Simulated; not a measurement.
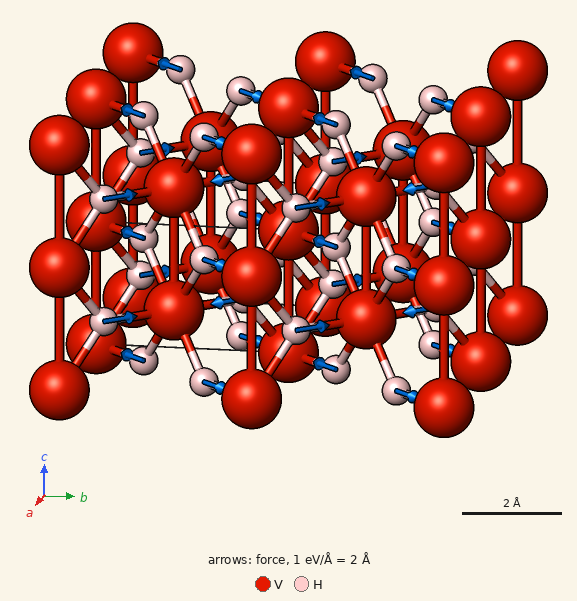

Starting geometry of crystalline VH$_{2}$ (built on the rutile_136 type) (coarse preliminary run) with the computed forces as blue arrows. The picture is a ball-and-stick view of the cell of the calculation, repeated 2 × 2 × 2 with one cell outlined, seen slightly off an axis.

Case: rutile type (P4_2/mnm, No. 136).

These are results of an electronic-structure code, DFT PBE, scalar-relativistic, plane waves, PAW, not measurements. (plane-wave cutoff 420 eV; k-point mesh 4 × 4 × 6; occupations gaussian; smearing width 0.1 eV; collinear spin; cell and atoms relaxed; force threshold 0.04 eV/Å; at most 70 steps)

Question: Is this structure relaxed? If not, where do the atoms go?

Answer: It isn't relaxed: the largest force vector, on H atoms, is 0.42 eV/Å. Measured relative to the changing cell, the final displacements run against the starting forces (cosine between the two patterns −1.00). The largest moves relative to the cell, 0.089 Å, are those of H atoms. V stays in place. The drawn cell changes as follows: a = b 3.967 → 3.806 Å (−4.0 %), c 2.555 → 2.918 Å (+14.2 %); the volume changes by +5.1 %. Among the contacts that change: V–V 2.555 → 2.918 Å, H–V 1.678 → 1.744 Å, H–V 1.717 → 1.737 Å. Among the angles between lasting bonds that change: V–H–V 99.1° → 113.6°, V–H–V 130.4° → 123.2°. The space group stays P4_2/mnm (No. 136). After 8 accepted moves (12 points after the start) the energy has fallen by 0.283 eV per cell of the calculation. The largest force component goes from 0.3 to 0.0013 eV/Å. Pressure: 16.92 GPa at the start and −0.06 GPa at the end. The line search rejected the trial steps at points 6, 10 of the run, counted from 0. The SCF was repeated twice at an unchanged geometry on a basis and grid sized afresh for the cell, which shifted the energy by 13.8 meV per cell of the calculation at most. The program noted that the starting moments weren't kept. The run may lie on a higher electronic state than the lowest, so the end point isn't shown to be the ground-state structure. Cost: 60 s on 1 thread of Arm Neoverse V1, with other jobs on the host, peak memory 0.32 GiB.

Limits of the set-up: the k-point mesh is coarse for a cell with partly filled bands.
